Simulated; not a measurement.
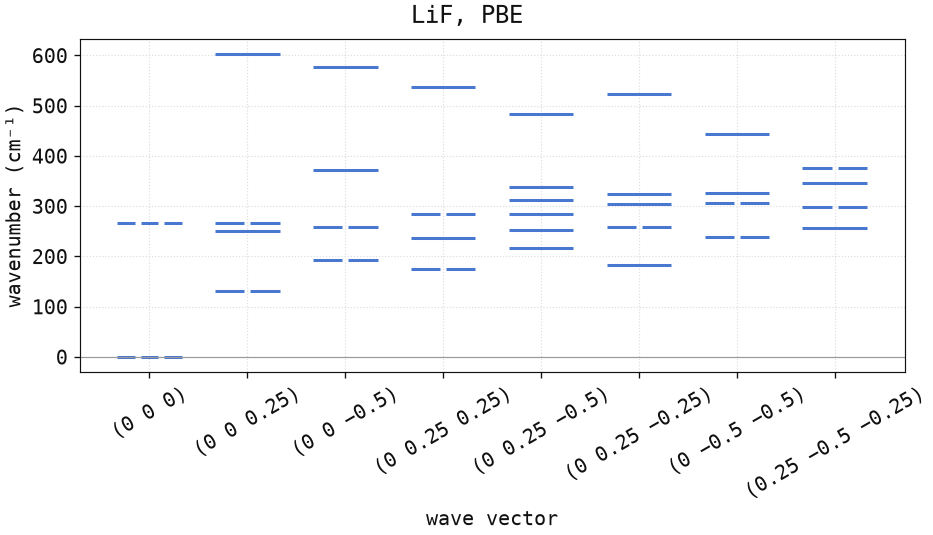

Figure. Phonon frequencies at several wave vectors (in fractions of the reciprocal vectors of the given cell) for LiF, space group Fm-3m (No. 225) (cell built by us, not taken from a database). Imaginary frequencies are drawn as negative.

No frequency is imaginary, so the structure is stable to these displacements at the wave vectors computed. The highest mode among the wave vectors computed lies at 603.1 cm⁻¹, at (0 0 0.25) (at the zone centre itself the field of polar modes is left out).

Calculation: harmonic phonon frequencies at the irreducible points of a q mesh with atoms at rest in the given cell, q in fractions of the reciprocal cell vectors, no long-range term at q = 0, imaginary frequencies are negative, the first points where there are many; plane waves with PAW datasets. Level: PBE, no spin polarisation.

- wave cutoff: 420 eV
- k mesh: 12×12×12
- occupations: fixed
- pressure: 0 GPa
- phonon method: linear response
- q mesh: 4×4×4

Starting cell:
```xyz
2
Lattice="0.0000 2.0341 2.0341 2.0341 0.0000 2.0341 2.0341 2.0341 0.0000" Properties=species:S:1:pos:R:3 pbc="T T T"
Li    2.0341    2.0341    2.0341
F     0.0000    0.0000    0.0000
```

Cost: the PBE phonon run behind this took 32 s (wall time) on 4 threads of Arm Neoverse V2, with a peak memory of 0.86 GiB. Launch command: `dft run input.yaml --threads 4 --pin off --max-ram 8192MiB --backend cpu --events-out ev --progress --plain --runs-dir out`. The host was shared, so the time is rough. The program was a development build.
